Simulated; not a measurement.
# Run report: B$_{16}$N$_{16}$, single-point calculation (part 2 of 2)

B$_{16}$N$_{16}$ (slab, 32 atoms in the cell); DFT, HSE06, PAW, plane waves; cutoff 420 eV, 3×4×1 k-mesh, Fermi–Dirac smearing of 0.01 eV. The structure is a generated slab.

**Output, continued**
```
--- Forces (eV/Å), atoms counted from 1 ---
  atom   1  B      0.00068886    -0.02857473    -0.15082966
  atom   2  B      0.00031640    -0.03432284    -0.06724904
  atom   3  B      0.00065963    -0.02686346    -0.03967797
  atom   4  B     -0.00018365    -0.01876297    -0.03654160
  atom   5  B     -0.00018292    -0.01313120    -0.03593675
  atom   6  B      0.00006066    -0.01924032    -0.03305485
  atom   7  B      0.00105462    -0.08598323    -0.02520525
  atom   8  B     -0.00206396    -0.11214043     0.16813978
  atom   9  B     -0.00028621     0.11082355     0.16601764
  atom  10  B      0.00043648     0.08505106    -0.02442615
  atom  11  B     -0.00019664     0.01965139    -0.03207272
  atom  12  B     -0.00032917     0.01382950    -0.03490012
  atom  13  B      0.00065316     0.01879693    -0.03541340
  atom  14  B     -0.00027953     0.02845354    -0.03888995
  atom  15  B      0.00018635     0.03357367    -0.06790584
  atom  16  B      0.00086585     0.02922907    -0.15149798
  atom  17  N     -0.00080447    -0.04496789     0.12009827
  atom  18  N      0.00151095    -0.04351532     0.06062835
  atom  19  N      0.00080454    -0.01119894     0.04095606
  atom  20  N     -0.00064881    -0.01572117     0.03725606
  atom  21  N     -0.00006682    -0.02438411     0.03587402
  atom  22  N      0.00008449    -0.03060222     0.03645156
  atom  23  N     -0.00219214    -0.07473761     0.03373938
  atom  24  N     -0.00003000    -0.06883973    -0.14799636
  atom  25  N     -0.00013944     0.06868174    -0.14584984
  atom  26  N     -0.00153619     0.07502437     0.03379772
  atom  27  N     -0.00034447     0.03136978     0.03559111
  atom  28  N     -0.00060201     0.02318976     0.03632556
  atom  29  N      0.00071305     0.01550307     0.03748985
  atom  30  N     -0.00006627     0.00903642     0.04299743
  atom  31  N     -0.00064082     0.04596573     0.06174767
  atom  32  N      0.00257226     0.04475292     0.12024157
  max |Σ_I F_I| component: 9.54e-5 eV/Å
--- Band table (eV; the first three rows and the last of 7) ---
  k-point 0: bands = ["-18.7513", "-18.4842", "-18.0714", "-17.5279", "-16.8653", "-16.0952", "-15.2609", "-14.5999", "-14.2894", "-14.0777", "-13.7734", "-13.4091", "-13.0254", "-12.8097", "-12.4209", "-12.3528", "-8.3213", "-8.0569", "-7.6486", "-7.1181", "-6.7882", "-6.4741", "-6.2811", "-5.7494", "-5.2787", "-5.0569", "-4.4181", "-4.2688", "-3.9476", "-3.3743", "-2.4784", "-2.0299", "-1.9414", "-1.8425", "-1.5749", "-1.1735", "-0.9700", "-0.7674", "-0.6647", "-0.6136", "-0.0840", "-0.0000", "0.4821", "0.5050", "0.7447", "0.7963", "0.9833", "1.2442", "1.3942", "1.4267", "1.7106", "1.8675", "1.9936", "2.0561", "2.3521", "2.4355", "2.6613", "2.8276", "3.0071", "3.0444", "3.1879", "3.3003", "3.3193", "3.4246", "9.8811", "9.9651", "10.9256", "11.2914", "11.5027", "11.7309", "11.8750", "12.2851", "12.3086", "12.7481", "12.7801", "13.0052", "13.2651", "13.4060", "13.7993", "13.8255", "13.8265", "14.0606", "14.2418", "14.3805", "14.4343", "14.4648", "14.9725", "15.0420", "15.0704", "15.3674", "15.5254", "15.5717", "15.8421", "15.8469", "15.8526", "15.8717"]
  k-point 1: bands = ["-17.6683", "-17.4139", "-17.0226", "-16.5111", "-15.8939", "-15.1838", "-14.4140", "-13.7814", "-13.5133", "-13.3397", "-13.1005", "-12.8360", "-12.5968", "-12.5834", "-12.1979", "-12.1729", "-7.2360", "-6.9919", "-6.6156", "-6.2401", "-6.1238", "-5.6206", "-5.5174", "-5.1978", "-5.1206", "-4.9142", "-4.7988", "-4.6740", "-4.5114", "-4.2363", "-4.0918", "-3.9674", "-3.6322", "-3.3448", "-3.2224", "-3.2164", "-2.7998", "-2.5259", "-2.1465", "-2.0749", "-1.6325", "-1.4268", "-1.3126", "-1.2955", "-1.0626", "-0.8558", "-0.7818", "-0.7725", "-0.6182", "-0.4322", "-0.1870", "0.0102", "0.1833", "0.5122", "0.7679", "0.8383", "1.2169", "1.6182", "1.7189", "2.0005", "2.2335", "2.2523", "2.9228", "2.9246", "10.0036", "10.0320", "10.5526", "10.8608", "11.3671", "11.7441", "12.1709", "12.3685", "12.9047", "12.9461", "13.2689", "13.6326", "13.7797", "13.8363", "14.4847", "14.5005", "14.8841", "15.0069", "15.2030", "15.3769", "15.5382", "15.8178", "16.2527", "16.3397", "16.5304", "16.6833", "16.8413", "16.9641", "17.1243", "17.2059", "17.3494", "17.3967"]
  k-point 2: bands = ["-14.8366", "-14.8229", "-14.7168", "-14.6940", "-14.5723", "-14.5401", "-14.4807", "-13.1024", "-13.0082", "-12.9923", "-12.8188", "-12.7392", "-12.5976", "-12.5659", "-12.4906", "-12.4897", "-6.7593", "-6.7494", "-6.4856", "-6.4472", "-6.1395", "-6.0790", "-5.8579", "-5.3770", "-5.2777", "-4.9198", "-4.8654", "-4.7627", "-4.6678", "-4.5737", "-4.5434", "-4.5186", "-4.3105", "-4.2185", "-4.1776", "-4.0841", "-4.0761", "-4.0238", "-3.9559", "-2.9616", "-2.8680", "-2.8120", "-2.7810", "-2.3909", "-2.3736", "-2.2634", "-2.1973", "-1.9792", "-1.3144", "-1.2380", "-1.1638", "-0.9543", "-0.9492", "-0.6697", "-0.6614", "-0.5286", "-0.4579", "0.2735", "0.4449", "0.9392", "1.2777", "1.4280", "2.0471", "2.0480", "9.4780", "9.4816", "11.2845", "11.4784", "11.4845", "12.0779", "12.0847", "12.1502", "12.1924", "13.0918", "13.3930", "13.4512", "13.8091", "13.8397", "14.8962", "15.0773", "15.1245", "15.3107", "15.7409", "15.8841", "16.0234", "16.2871", "16.5910", "16.6368", "16.6827", "16.7543", "16.7924", "16.9134", "17.2648", "17.3470", "17.4010", "17.6335"]
  k-point 6: bands = ["-16.9860", "-16.7463", "-16.3794", "-15.9024", "-15.3350", "-15.1021", "-14.8594", "-14.7099", "-14.4937", "-14.1613", "-13.9558", "-13.6950", "-13.4351", "-13.1981", "-12.6676", "-12.5986", "-6.4461", "-6.0630", "-5.7831", "-5.7507", "-5.4015", "-5.2816", "-4.9968", "-4.9107", "-4.7557", "-4.7376", "-4.6783", "-4.6196", "-3.9704", "-3.9217", "-3.2929", "-3.2917", "-3.0380", "-2.7701", "-2.7500", "-2.5775", "-2.4523", "-2.4390", "-2.0806", "-1.9146", "-1.8551", "-1.5550", "-1.5497", "-1.3710", "-1.3211", "-1.1572", "-0.9768", "-0.7872", "-0.4523", "-0.2169", "-0.0875", "0.1115", "0.2359", "0.3612", "0.5153", "0.6217", "0.7025", "0.7475", "0.8924", "0.9227", "1.3210", "1.3572", "2.8479", "2.8483", "9.5494", "9.5504", "12.2770", "12.4199", "12.5494", "12.6761", "12.9022", "12.9252", "13.3799", "13.4294", "13.6288", "13.6668", "13.9644", "13.9829", "14.1811", "14.2312", "14.5478", "14.7175", "14.8789", "15.1084", "15.3072", "15.3174", "15.5172", "15.6292", "15.9077", "15.9147", "16.1201", "16.1299", "16.2449", "16.2938", "16.6882", "16.7047"]
--- Löwdin populations: 32 sites ---
  site symbol       q [e]
     0      B      2.6297
     1      B      2.6607
     2      B      2.6541
     3      B      2.6528
     4      B      2.6519
     5      B      2.6489
     6      B      2.6377
     7      B      2.5403
     8      B      2.5403
     9      B      2.6377
    10      B      2.6489
    11      B      2.6519
    12      B      2.6528
    13      B      2.6541
    14      B      2.6607
    15      B      2.6298
    16      N      5.3139
    17      N      5.3114
    18      N      5.3159
    19      N      5.3164
    20      N      5.3166
    21      N      5.3185
    22      N      5.3368
    23      N      5.3927
    24      N      5.3927
    25      N      5.3368
    26      N      5.3185
    27      N      5.3167
    28      N      5.3164
    29      N      5.3159
    30      N      5.3114
    31      N      5.3139
  spilling = 0.004712 (of n_electrons = 128.000000)
```

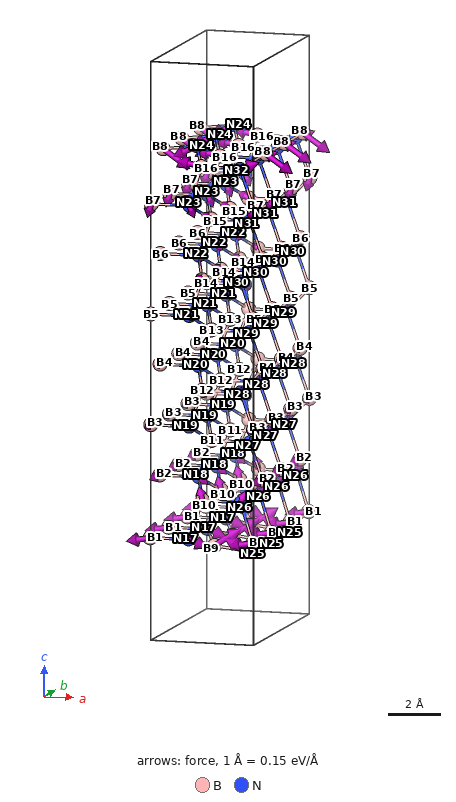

*Forces on the atoms as pink arrows (ball-and-stick view of the 1 × 3 repeat of the cell, with the vacuum cut short, seen slightly off an axis; atoms are numbered from 1 in the order of the input).*

The largest act on B8, B9 (0.20 eV/Å); N24, N25 (0.16 eV/Å); B1, B16 (0.15 eV/Å); N17, N32 (0.13 eV/Å), among others. 

**Key numbers**

- outcome: converged
- electrons treated: 128
- free energy: −8675.5457 eV
- Fermi energy: 6.090 eV
- largest force (length of the vector): 0.202 eV/Å
- wall time: 90 s (CPU time 11 min)
- peak memory: 4.4 GiB

The k-point mesh may be coarse for a cell of this size, so the results may not be converged.
